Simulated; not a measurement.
System: BeH₂, space group P3_121 (No. 152) (cell built by us, not taken from a database).

Input file:
```
crystal:
  lattice:
    - [4.2122992464, 0.0, 0.0]
    - [-2.1061496232, 3.6479581558, 0.0]
    - [0.0, 0.0, 4.5766625622]
  atoms:
    - { symbol: Be, position: [0.0, 0.4735639775, 0.1666666667] }
    - { symbol: Be, position: [0.5264360225, 0.5264360225, 0.5] }
    - { symbol: Be, position: [0.4735639775, 0.0, 0.8333333333] }
    - { symbol: H, position: [0.8834456881, 0.6147291982, 0.4007518556] }
    - { symbol: H, position: [0.26871649, 0.3852708018, 0.2659148111] }
    - { symbol: H, position: [0.73128351, 0.1165543119, 0.0674185223] }
    - { symbol: H, position: [0.1165543119, 0.73128351, 0.9325814777] }
    - { symbol: H, position: [0.3852708018, 0.26871649, 0.7340851889] }
    - { symbol: H, position: [0.6147291982, 0.8834456881, 0.5992481444] }
basis:
  ecutwfc: 420
kpoints:
  mp_grid: { grid: [6, 6, 6] }
hamiltonian:
  xc: pbe
scf:
  occupations: { method: fixed }
output:
  forces: true
  stress: true
  eigenvalues: true
  polarization: {}
elastic:
  mode: relaxed_ion
  stencil: two_point
```

Run as:
```bash
dft run input.yaml --threads 1 --pin off --max-ram 2560MiB --backend cpu --events-out ev --progress --plain --runs-dir out
```

Calculation: proper piezoelectric stress tensor of an insulator from Berry phases at small strains, Voigt columns xx yy zz yz xz xy, Cartesian axes of the cell vectors; plane waves with PAW datasets, Γ-centred k mesh. Level: PBE, no spin polarisation.

wave cutoff 420 eV; k mesh 6×6×6; occupations fixed; pressure 0 GPa; ions relaxed; strain amplitude 0.002.

What does the calculation give for the piezoelectric tensor e in Voigt notation?

The largest components, equal in size at 0.052 C/m², are e11, e12 and e26. Five components exceed 1 % of the largest: e11 = 0.052, e12 = −0.052, e14 = 0.043, e25 = −0.043, e26 = −0.052 C/m².

|  | xx | yy | zz | yz | xz | xy |
| --- | --- | --- | --- | --- | --- | --- |
| x | 0.052 | −0.052 | 0.000 | 0.043 | 0.000 | 0.000 |
| y | 0.000 | 0.000 | 0.000 | 0.000 | −0.043 | −0.052 |
| z | 0.000 | 0.000 | 0.000 | 0.000 | 0.000 | 0.000 |

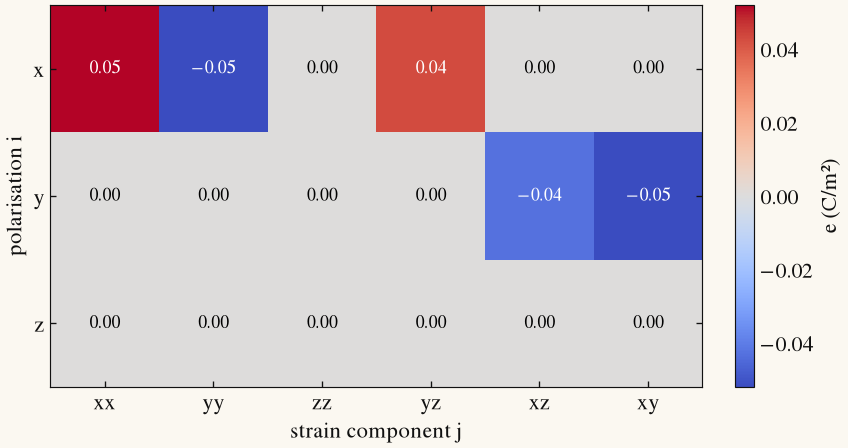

Cost: the PBE elastic-constant run behind this (9 atoms in its input) needed 2.3 min (wall time) on one thread of Intel Xeon Platinum 8488C (Sapphire Rapids), with a peak memory of 0.47 GiB. The host was shared, and the program was a development build.
